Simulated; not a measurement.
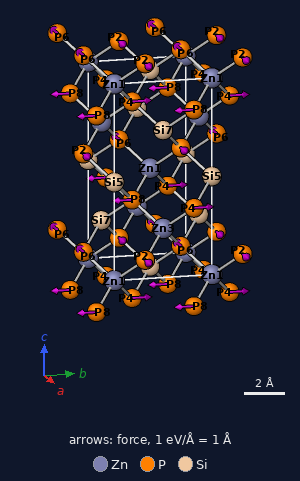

Starting geometry of crystalline ZnSiP₂ (a generated structure, set up in I-42d) with the computed forces as purple arrows. A ball-and-stick model of the conventional cell (2 times the calculation's cell), seen slightly off an axis. Lengths and directions refer to the drawn axes.

These are results of DFT, PBE, plane waves, PAW, not measurements. Settings: plane-wave cutoff 420 eV; k-point mesh 6 × 6 × 6; occupations fermi dirac; smearing width 0.02 eV; no spin polarisation; cell and atoms relaxed; force threshold 0.005 eV/Å.

What follows when this structure is relaxed?

It isn't relaxed: the largest force vector, on P atoms, is 1.08 eV/Å. The atoms end up moving mostly along the starting forces (cosine between the two patterns 1.00). After 6 accepted moves (8 points after the start) the energy has fallen by 184 meV per atom. The largest force component goes from 1.1 to 0.00014 eV/Å. The pressure goes from 20.20 to 0.00 GPa. The SCF was repeated twice at an unchanged geometry on a basis and grid sized afresh for the cell, which shifted the energy by 2.1 meV per atom at most. The largest moves relative to the cell, 0.094 Å, are those of P2, P4, P6 and P8. P2 goes along +a. Zn and Si stay in place. The volume changes by +18.4 %, with a = b 5.075 → 5.418 Å (+6.8 %), c 10.151 → 10.539 Å (+3.8 %). Among the contacts that change: P2–Zn3 2.198 → 2.381 Å, P2–Si5 2.198 → 2.272 Å. Bond angles that change, for instance: Zn1–P6–Zn3 109.5° → 105.1°, P2–Zn1–P6 109.5° → 112.8°, Si5–P6–Si7 109.5° → 112.6°. The space group stays I-42d (No. 122).

The PBE relaxation behind this (8 atoms in its input) needed 39 s of wall time on 4 threads of Arm Neoverse V1, with a peak memory of 0.55 GiB. Launch command: `dft run input.yaml --threads 4 --pin off --max-ram 7372MiB --backend cpu --events-out ev --progress --plain --runs-dir out`. The host was shared, and the program was a development build.
